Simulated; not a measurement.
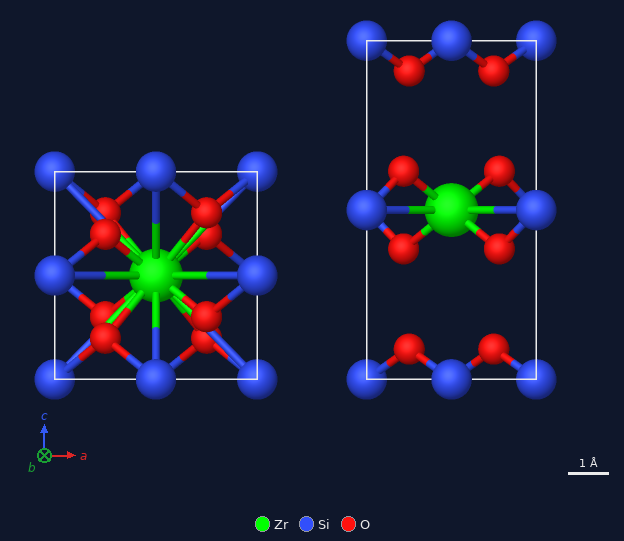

Two geometries of solid ZrSi3O8 (a generated structure, set up in P-42m) (coarse preliminary run), drawn at one scale. One is the start of a relaxation, the other its converged end. The picture is a ball-and-stick view of the cell of the calculation, seen along the b axis.

All numbers below come from DFT PBE, scalar-relativistic, plane waves, PAW. Set-up: plane-wave cutoff 420 eV; k-point mesh 4 × 4 × 4; occupations gaussian; smearing width 0.1 eV; no spin polarisation; cell and atoms relaxed; force threshold 0.04 eV/Å; at most 70 steps.

Q: Which of the two is the end point?

A: The right one is the relaxed one. The largest moves relative to the cell, 0.93 Å, are those of O atoms. Si and Zr stay in place. The volume changes by +14.2 %, with a = b 5.086 → 4.258 Å (−16.3 %), c 5.219 → 8.506 Å (+63.0 %). Among the contacts that change: O–Si 2.390 → 3.805 Å, O–Zr 2.390 → 3.802 Å, O–Si 2.390 → 3.612 Å, Si–Zr 3.644 → 4.756 Å. Near contacts open, among them: O–Zr (2.39 → 3.80 Å). Among the angles between lasting bonds that change: O–Si–O 120.2° → 106.7°, Zr–O–Si 120.2° → 113.5°, O–Si–O 104.4° → 110.9°. The space group stays P-42m (No. 111). The energy falls by 880 meV per atom in 24 accepted moves (33 points after the start). The largest force component goes from 2.2 to 0.0031 eV/Å. Pressure: −30.99 GPa at the start and 0.11 GPa at the end. The line search rejected the trial steps at points 12, 27 of the run, counted from 0. At 7 points the geometry stayed and the basis and grid were re-selected for the new cell (energy shift of 10.9 meV per atom at most each time).

Time and hardware: the PBE cell relaxation behind this (12 atoms in its input) took 7.1 min of wall time on one thread of Arm Neoverse V1, with a peak memory of 0.43 GiB. Launch command: `dft run input.yaml --threads 1 --pin off --max-ram 2560MiB --backend cpu --events-out ev --progress --plain --runs-dir out`. The host was shared with other jobs. The program was a development build.
